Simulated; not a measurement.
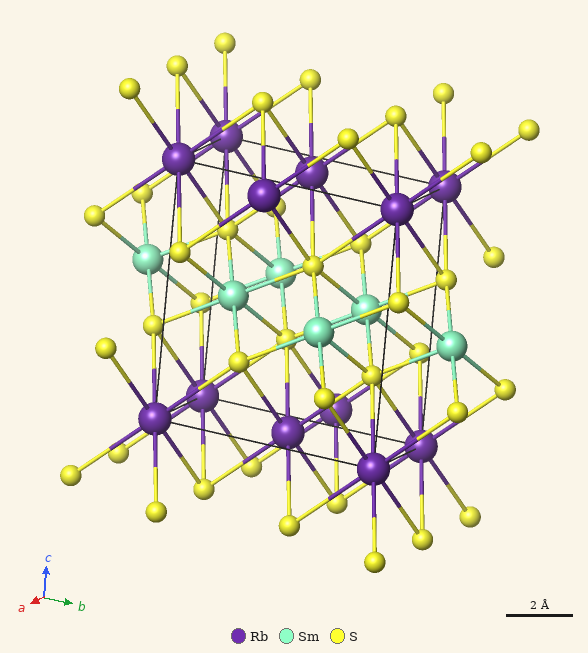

Crystal structure, ball-and-stick style, seen slightly off an axis. The edges of the unit cell are marked. The first bonded neighbours in the surrounding cells are also shown.

Cell constants: a = 4.194 Å, b = 7.241 Å, c = 8.031 Å, α = 98.56°, β = 105.08°, γ = 90.32°.

The composition is RbSmS₂.

Question: To which atoms is each Rb bonded?

Answer: Each Rb has six S in a distorted octahedral arrangement at about 3.4 Å.

Question: To which atoms is each S bonded?

Answer: Three Rb and three Sm in a distorted octahedral arrangement (about 3.4 Å to Rb, 2.8 Å to Sm).

Question: How far does the bonding extend?

Answer: With all bonds counted the structure is a three-dimensional framework. Leaving out the bonds to Rb, what remains is SmS2 layers parallel to (001).

Question: Identify the parent structure behind the distortion.

Answer: Strictly the space group is C2/m (No. 12, within 0.01 Å). It is a distorted form of a rhombohedral (trigonal R) structure, space group R-3m (No. 166) within 0.25 Å: α-NaFeO₂ type.

Starting structure: a structure type known for this compound. Earlier steps of the study may have refined or changed the cell and positions. It was the input of a calculation with the program.

The PBE+U single point behind this (8 atoms in its input) took 2.1 min of wall time on 2 threads of Arm Neoverse V2, with a peak memory of 1.5 GiB. Launch command: `dft run input.yaml --threads 2 --pin off --max-ram 2662MiB --backend cpu --events-out ev --progress --plain --runs-dir out`. The host was shared, so the time is rough. The program was a development build.
